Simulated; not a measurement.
## Geometry relaxation of Br

- system: Br (2 atoms in the cell)
- method: DFT, PBE, PAW with the program's default frozen-core files, scalar-relativistic, no spin polarisation

Its volume is 0.75 times that of the source entry. It belongs to a series of runs on one base structure; here: shape and atoms relaxed at 0.75 of the volume. Figures and captions count atoms from 1; the log counts them from 0 in places.

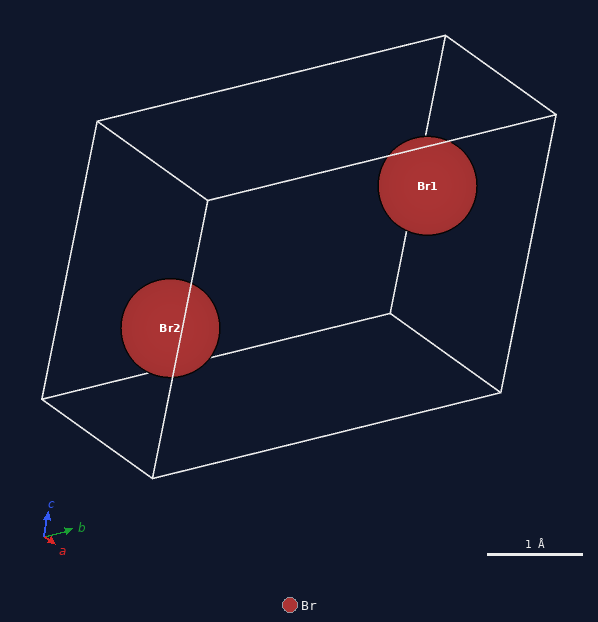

**Figure 1.** The structure as given in the input (ball-and-stick view of the reduced cell, seen slightly off an axis; atoms are numbered from 1 in the order of the input). An atom can appear more than once, as a periodic image. Near neighbours in the periodic cell (some may lie outside the picture): Br has 6 Br at 2.82 Å.

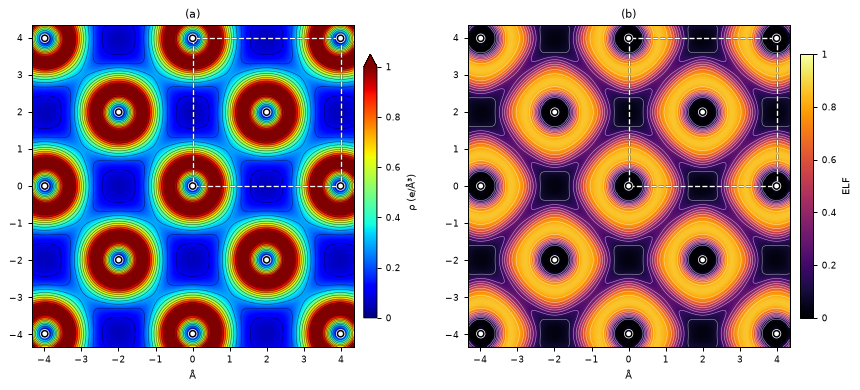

**Figure 2.** (a) valence pseudo-density; (b) ELF on the (101) plane of the calculation cell. Circles mark the nuclei in the plane (Br). The section cuts through Br sites. Br–Br (2.82 Å): ρ at the midpoint is about 0.28 e/Å³; the ELF peaks at about 0.85 between the atoms. Away from the nuclei the density in this plane falls to 0.05 e/Å³ at its lowest. In a PAW calculation such maps are meaningful between the atoms, not at the nuclei.

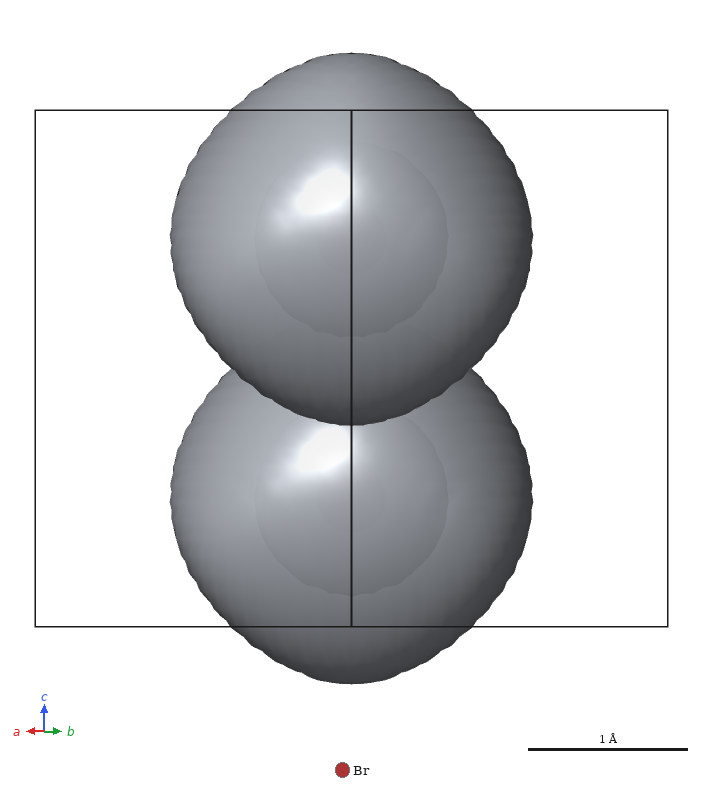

**Figure 3.** Isosurface of the electron localisation function at 0.7 (grey), seen along [110]. Only the valence region is drawn (cores and ρ < 0.01 e/Å³ removed). Sticks mark near contacts. The outline is the calculation cell. Profiles from the grid: Br–Br (2.82 Å): the ELF peaks at about 0.85 between the atoms.

The input and output of the run follow.

## The input
```yaml
crystal:
  lattice:
    - [1.9902818485, -1.149089761, 3.2557404544]
    - [0.0, 2.2981795219, 3.2557404544]
    - [-1.9902818485, -1.149089761, 3.2557404544]
  atoms:
    - { symbol: Br, position: [0.25000011, 0.25000011, 0.25000011] }
    - { symbol: Br, position: [-0.25000011, -0.25000011, -0.25000011] }
kpoints:
  mp_grid: { grid: [12, 12, 12] }
scf:
  occupations: { method: fermi_dirac, width: 0.05 }
hamiltonian:
  xc: pbe
  pseudopotentials: { kind: paw }
output:
  forces: true
  stress: true
  write_density: true
  write_potential: true
  elf: true
  volumetric_format: npy
relax:
  f_tol: 0.005
  max_steps: 30
  cell: { stress_tol: 0.15, fix: [volume] }
```

Command:
```bash
dft run input.yaml --threads 1 --pin off --max-ram 2048MiB --backend cpu --events-out ev --progress --plain --runs-dir out
```

## Log
```
Warning: the atoms were moved onto the symmetric positions of the space group found under crystal.symmetry.tolerance 1.0e-5 (fractional; no operation is sought that the atoms, as they stand in a round, miss by more than twice it, and no atom is moved by as much as it), and the run uses the moved positions. Before a round's move an operation carried an atom to 2.15e-6 Å from where it should land, the largest such distance. Atom 0 (counting from 0) moved farthest, by 1.07e-6 Å; the longest move in fractions of the cell, of whichever atom, is 0.01 of the tolerance, in 1 round. To run the atoms as typed, lower crystal.symmetry.tolerance until the operations that they miss are no longer found, or set crystal.symmetry.detect: false (a key that needs symmetry detection or time reversal refuses this as the deck is read). The positions used, in the order of the run's atom list: position: [0.25, 0.25, 0.25]; position: [-0.25, -0.25, -0.25]; The lattice was moved too: crystal.lattice keeps the space group found at crystal.symmetry.tolerance 1.0e-5 only nearly: the operation that it misses by the most changes a squared length by the fraction 4.58e-11. The run uses the lattice that is a stretch of the typed one, with no rotation, onto the one that keeps every operation to a double's rounding (on a very oblique basis the stretch itself rounds by more); the deck's lattice vector that moved farthest moved by 4.62e-11 Å. To run the lattice as typed, set crystal.symmetry.detect: false, as for the atoms. crystal.lattice made exact, in Å and degrees: [[1.9902818484757214, -1.1490897609973503, 3.2557404543941177], [0.0, 2.298179521944701, 3.255740454411765], [-1.9902818484757214, -1.1490897609973503, 3.2557404543941177]]. Pasted over the deck's crystal.lattice, beside positions in fractional coordinates, it runs the same cell (given as lengths and angles, that cell in the form's own orientation, a rigid turn of the misfit's size from the one run here, for which a checkpoint.post_process_only pass over this run's state can be refused: where this run relaxes nothing, give such a pass this deck's own crystal.lattice, as typed; behind a relaxation, as crystal.lattice, the state's own cell, identity.cell in its checkpoint.json), and a matrix so pasted ends this notice, except on a very skew basis of the lattice, where the rounding of the pasted numbers themselves can read as a misfit: the cell is then moved again, and that move is told again. The lattice as run is in this notice's lattice.as_run_ang field (Run.prep()["deck_notices"] in Python, the deck_notice line of an events file, deck_notices of dft run --dry-run=json, or deck_notices in record.json in the deck's checkpoint.write directory).
Engine: dft, aarch64-unknown-linux-gnu
Pseudopotentials: kind: paw
Pseudopotential: Br, paw, valence charge 7, recommended cutoff 420 eV (normal), Br.paw
Functional definition: PBE
  parameter kappa = 0.804
  parameter beta = 0.06672455060314922
  exchange = pbe_x(kappa = kappa, mu = beta*pi^2/3)
  correlation = pbe_c(beta = beta)
Crystal: 2 atoms, lattice volume = 44.676 Å³
Basis set: ecut = 420 eV, 893 PW (Γ), exchange–correlation on 54×54×54 points (8 copies of the dense FFT grid, shifted against one another)
Bands: 11, of which v1, the nominal top of the filled ones, is band 7 counted from 1 (6 counted from 0)
Symmetry: 24 space group operations
Space group: R-3m (ITA 166), of the structure as read, at distance tolerance 3.5e-5 Å
k-points: 189 of 1728
Non-local potential: Br, projectors of the file, l = 0: 2, l = 1: 2, l = 2: 2
PAW form: soft (Blöchl's): semilocal exchange-correlation on the pseudo side does not see the compensation charge
PAW one-centre angular grid: Br, 110 points (default); XC on 64 Gauss nodes
Initial density: superposition of atomic densities (neutral atoms: chi_scale 0, normalization atom), corrected by the library's trained network
Initial wavefunctions: pseudopotential atomic-orbital guess
Functional: x = pbe(κ = 0.804, μ = 0.2195149727645171), c = pbe(β = 0.06672455060314922)
SCF iter   1: F=—  HF=-5564.875153 eV  |F-HF|=—  |Δ(HF+E_count)|=         —  Δρ=7.67e-4  dr2=1.07e-4  ethr=1.77e-3  ⟨swp⟩=7.5  Hψ=15288  notcnv=0
preconditioner: auto → Kerker (q_TF=auto, 2.249 Å⁻¹)  [metal: Δε(μ)=0.006 eV  Ē_g=13.340 eV  σ=0.050 eV  W_gap=0.03  n_scr=14 (ndim 8)  ℏωp=20.8 eV  f_vac=0.000  D(μ)=1.62/eV (n_scr^D=14)]
SCF iter   2: F=—  HF=-5564.875229 eV  |F-HF|=—  |Δ(HF+E_count)|=   7.58e-5  Δρ=4.56e-4  dr2=3.87e-5  ethr=7.66e-7  ⟨swp⟩=3.2  Hψ=6149  notcnv=0
SCF iter   3: F=—  HF=-5564.875336 eV  |F-HF|=—  |Δ(HF+E_count)|=   1.07e-4  Δρ=4.82e-5  dr2=5.59e-7  ethr=2.77e-7  ⟨swp⟩=2.1  Hψ=3370  notcnv=0
iter 4 did not close the SCF: its close was put off for the readings that it lacked (scf_convergence_deferred on its scf_iter line)
SCF iter   4: F=-5564.875338 eV  HF=-5564.875338 eV  |F-HF|=3.54e-7  |Δ(HF+E_count)|=   2.05e-6  Δρ=1.49e-5  dr2=5.30e-8  ethr=3.99e-9  ⟨swp⟩=2.0  Hψ=3429  notcnv=0
iter 5 did not close the SCF: its close was put off for the readings that it lacked (scf_convergence_deferred on its scf_iter line)
SCF iter   5: F=-5564.875338 eV  HF=-5564.875338 eV  |F-HF|=1.88e-8  |Δ(HF+E_count)|=   3.84e-7  Δρ=3.03e-6  dr2=4.85e-9  ethr=3.79e-10  ⟨swp⟩=2.0  Hψ=3433  notcnv=0
SCF iter   6: F=-5564.875338 eV  HF=-5564.875338 eV  |F-HF|=4.74e-10  |Δ(HF+E_count)|=   2.14e-8  Δρ=9.26e-7  dr2=6.04e-10  ethr=3.47e-11  ⟨swp⟩=6.0  Hψ=12385  notcnv=0
SCF 1 converged in 6 iterations: F = -5564.875338 eV  dr2 = 6.04e-10
  greatest PAW one-centre occupation: 0.935 electrons in one spin orbital (limit 2), on the Br atom at site 1 (counted from 0), in its partial waves of l = 0
relax step   1: F+E_penalty+E_count = -5564.87533828 eV  Δ(F+E_penalty+E_count) = +0.000e0 eV  max|allowed force component| = 0.000e0 eV/Å  Δτ_max = 0.0000 Å  P = +18.101 GPa  Ω = 44.676 Å³  fix = [volume]  reactions: volume +18.101 GPa  (6 SCF iters, dr2 threshold 1.00e-7 eV, accepted)
Initial density: handed on by an earlier stage of this run
Initial wavefunctions: pseudopotential atomic-orbital guess (no wavefunctions were taken with the density)
iter 1 solved again at ethr=3.21e-7 eV; its pass at ethr=3.10e-3 eV (dr2=4.49e-5 eV) is discarded
SCF iter   1: F=—  HF=-5564.875339 eV  |F-HF|=—  |Δ(HF+E_count)|=         —  Δρ=1.13e-6  dr2=4.13e-10  ethr=3.21e-7  ⟨swp⟩=3.4  Hψ=21816  notcnv=0
eigensolver tolerance schedule: the retry pair's looser diagonalisation over-reported the residual by 108703.49 of it (diagonalisation noise at an unbounded share of the residual, at the tolerance the schedule requests for it); recorded, not acted on — ethr = c·dr2/N_el stays at c = 1.0e-1
preconditioner: auto → Kerker (q_TF=auto, 2.249 Å⁻¹)  [metal: Δε(μ)=0.006 eV  Ē_g=13.341 eV  σ=0.050 eV  W_gap=0.03  n_scr=14 (ndim 8)  ℏωp=20.8 eV  f_vac=0.000  D(μ)=1.62/eV (n_scr^D=14)]
SCF iter   2: F=—  HF=-5564.875338 eV  |F-HF|=—  |Δ(HF+E_count)|=   5.20e-7  Δρ=7.36e-7  dr2=4.01e-10  ethr=2.95e-12  ⟨swp⟩=4.4  Hψ=6077  notcnv=0
SCF iter   3: F=-5564.875338 eV  HF=-5564.875338 eV  |F-HF|=1.36e-10  |Δ(HF+E_count)|=  1.69e-10  Δρ=4.42e-7  dr2=1.46e-10  ethr=1.29e-12  ⟨swp⟩=7.2  Hψ=14282  notcnv=0
SCF 2 converged in 3 iterations: F = -5564.875338 eV  dr2 = 1.46e-10
relax step   2: F+E_penalty+E_count = -5564.87533828 eV  Δ(F+E_penalty+E_count) = -1.064e-10 eV  max|allowed force component| = 0.000e0 eV/Å  Δτ_max = 0.0000 Å  P = +18.101 GPa  Ω = 44.676 Å³  fix = [volume]  reactions: volume +18.101 GPa  stress off target by 2.23e-2 GPa on what of the cell is left free  SCF on the basis re-selected at this cell (its energy is not comparable with the rows above)  (3 SCF iters)
basis re-selected at this cell: Δ(F+E_penalty+E_count) = -1.064e-10 eV, ΔP = +0.000 GPa vs the last step (what re-selecting the basis moved, of the pressure what is left beyond the Pulay correction that the steps carried, after the strain that the cell walked since its last selection, with what the two solves' SCF thresholds leave and, on support functions, any second-order correction that the steps lacked; it is no measure of the basis error at this ecutwfc). This SCF's stress stands 2.23e-2 GPa from its target on what of the cell is left free (relax.cell.stress_tol is 1.50e-1 GPa) and its largest allowed force component is 0.00e0 eV/Å (relax.f_tol is 5.00e-3 eV/Å): within both
SCF converged after 3 iterations
Free energy (F): -5564.875338 eV
Harris-Foulkes:  -5564.875338 eV  (|F-HF|=1.36e-10)
Internal energy: -5564.862057 eV  (E = F + TS)
E sigma→0 (E₀):  -5564.868697 eV
Entropy (-TS):   -0.013282 eV (-6.641 meV/atom)
Fermi energy:    7.430752 eV
--- Per-component energies (eV) ---
  E_band       = 4.996010
  E_kinetic    = 269.109349
  E_local      = -310.179143  (includes V_loc(G=0)·N_el)
  E_nonlocal   = 142.187660
  E_hartree    = 67.119897
  E_xc         = -527.838359
  E_vxc        = -206.074540  (∫ρ·V_xc dr)
  E_paw        = -4494.419597  (= ΣΔE_a)
  E_vpaw       = -24.286954  (= ΣTr[D̂ρ^β])
  E_aug_tail   = 0.000000  (compensation charges beyond the density's cutoff)
  E_ewald      = -710.841864
  E_smearing   = -0.013282  (= −TS)
  E_closure    = 0.000000  (closes the sum)
  Σ components = -5564.875338   (vs F -5564.875338, Δ=0.00e0)
--- Forces (eV/Å), atoms counted from 1 ---
  atom   1  Br     0.00000000     0.00000000     0.00000000
  atom   2  Br     0.00000000     0.00000000     0.00000000
  max |Σ_I F_I| component: 6.73e-29 eV/Å
--- Stress (GPa, compression-positive) ---
       18.089431       0.000000      -0.000000
        0.000000      18.089431      -0.000000
        0.000000      -0.000000      18.122908
  P = ⅓ Tr σ = 18.1006 GPa (181.006 kbar)
--- Band table (eV; the first three rows and the last of 189) ---
  k-point 0: bands = ["-10.4857", "-5.6659", "2.9716", "2.9875", "2.9875", "7.1677", "7.1677", "7.1759", "13.6582", "13.6819", "13.6819"]
  k-point 1: bands = ["-10.4215", "-5.7763", "2.9981", "3.0129", "3.0192", "6.9615", "6.9831", "6.9898", "13.6375", "13.8156", "13.8368"]
  k-point 2: bands = ["-10.2310", "-6.0908", "3.0800", "3.0931", "3.1119", "6.4456", "6.5094", "6.5140", "13.6507", "14.2740", "14.2963"]
  k-point 188: bands = ["-8.4021", "-8.4021", "4.1327", "4.1327", "4.1859", "4.1859", "4.1859", "4.1859", "16.3465", "16.3465", "18.7550"]
--- Relaxed structure (1 steps of the walk, 1 accepted, 1 SCFs on fresh bases) ---
  F+E_penalty+E_count = -5564.87533828 eV   max|allowed force component| = 0.000e0 eV/Å   (the final SCF, on the basis selected at the relaxed cell)
  cell:  # Å, volume = 44.6755 Å³
    - [1.9902818484757214, -1.1490897609973503, 3.2557404543941177]
    - [0.0, 2.298179521944701, 3.255740454411765]
    - [-1.9902818484757214, -1.1490897609973503, 3.2557404543941177]
  atoms:
    - { symbol: Br, position: [0.25, 0.25, 0.25] }
    - { symbol: Br, position: [-0.25, -0.25, -0.25] }
```

## File rho_z.tsv
```
# z_ang	rho[e/angstrom^3]
# format = dft-planar-average/11
# lattice	1.990281848	-1.149089761	3.255740454
# lattice	0.000000000	2.298179522	3.255740454
# lattice	-1.990281848	-1.149089761	3.255740454
# sites	2
# site	35	0.000000000	-0.000000000	2.441805341
# site	35	0.000000000	0.000000000	-2.441805341
0.000000	3.008346e-1
0.147598	3.048276e-1
0.295197	3.134321e-1
0.442795	3.198615e-1
0.590394	3.202629e-1
0.737992	3.163219e-1
0.885590	3.123423e-1
1.033189	3.113944e-1
1.180787	3.140886e-1
1.328386	3.185723e-1
1.475984	3.208257e-1
1.623582	3.172903e-1
1.771181	3.089750e-1
1.918779	3.018935e-1
2.066378	3.018935e-1
2.213976	3.089750e-1
2.361574	3.172903e-1
2.509173	3.208257e-1
2.656771	3.185723e-1
2.804370	3.140886e-1
2.951968	3.113944e-1
3.099566	3.123423e-1
3.247165	3.163219e-1
3.394763	3.202629e-1
3.542362	3.198615e-1
3.689960	3.134321e-1
3.837558	3.048276e-1
```

## File v_z.tsv
```
# z_ang	v_es[eV]	v_tot[eV]
# format = dft-planar-average/11
# xc	pbe
# density_cutoff_ev	1680
# datasets	Br=:simpson_from_first_knot:soft
# lattice	1.990281848	-1.149089761	3.255740454
# lattice	0.000000000	2.298179522	3.255740454
# lattice	-1.990281848	-1.149089761	3.255740454
# sites	2
# site	35	0.000000000	-0.000000000	2.441805341
# site	35	0.000000000	0.000000000	-2.441805341
0.000000	6.037839e0	-3.811066e0
0.147598	5.443258e0	-4.407965e0
0.295197	4.000813e0	-5.916785e0
0.442795	2.355122e0	-7.771349e0
0.590394	9.048052e-1	-9.546368e0
0.737992	-1.731419e-1	-1.095503e1
0.885590	-7.896863e-1	-1.179563e1
1.033189	-9.151063e-1	-1.196933e1
1.180787	-5.414086e-1	-1.145425e1
1.328386	3.115859e-1	-1.031193e1
1.475984	1.592194e0	-8.688082e0
1.623582	3.170222e0	-6.832787e0
1.771181	4.786337e0	-5.083528e0
1.918779	5.882921e0	-3.965350e0
2.066378	5.882921e0	-3.965350e0
2.213976	4.786337e0	-5.083528e0
2.361574	3.170222e0	-6.832787e0
2.509173	1.592194e0	-8.688082e0
2.656771	3.115859e-1	-1.031193e1
2.804370	-5.414086e-1	-1.145425e1
2.951968	-9.151063e-1	-1.196933e1
3.099566	-7.896863e-1	-1.179563e1
3.247165	-1.731419e-1	-1.095503e1
3.394763	9.048052e-1	-9.546368e0
3.542362	2.355122e0	-7.771349e0
3.689960	4.000813e0	-5.916785e0
3.837558	5.443258e0	-4.407965e0
```

## Trajectory as extended XYZ (Å, eV, eV/Å), 2 frames, from step=1 to step=2
```
2
Lattice="1.9903 -1.1491 3.2557 0.0000 2.2982 3.2557 -1.9903 -1.1491 3.2557" Properties=species:S:1:pos:R:3:forces:R:3 step=1 energy=-5564.87534 pressure_GPa=18.10
Br    0.0000    0.0000    2.4418    0.0000   0.0000   0.0000
Br    0.0000    0.0000   -2.4418    0.0000   0.0000   0.0000
2
Lattice="1.9903 -1.1491 3.2557 0.0000 2.2982 3.2557 -1.9903 -1.1491 3.2557" Properties=species:S:1:pos:R:3:forces:R:3 step=2 energy=-5564.87534 pressure_GPa=18.10
Br    0.0000    0.0000    2.4418    0.0000   0.0000   0.0000
Br    0.0000    0.0000   -2.4418    0.0000   0.0000   0.0000
```

## Summary

```csv
quantity,value
outcome,converged
space group (tolerance 0.01 Å),Pm-3m (221)
electrons treated,14
free energy,−5564.8753 eV
Fermi energy,7.431 eV
pressure,18.10 GPa
final volume,44.68 Å³
largest force (length of the vector) at the end,under 0.001 eV/Å
final cell,"a = 3.985 Å, b = 3.985 Å, c = 3.985 Å, α = 59.92°, β = 59.92°, γ = 59.92°"
hardware,"1 thread of Arm Neoverse V1, 112 GiB of memory available, shared host"
wall time,14 s
peak memory,0.37 GiB
```

## Notes

The program warns: the structure was made exactly symmetric. The cell is under a pressure of 18.1 GPa at this level, so it is not at its volume of zero pressure.
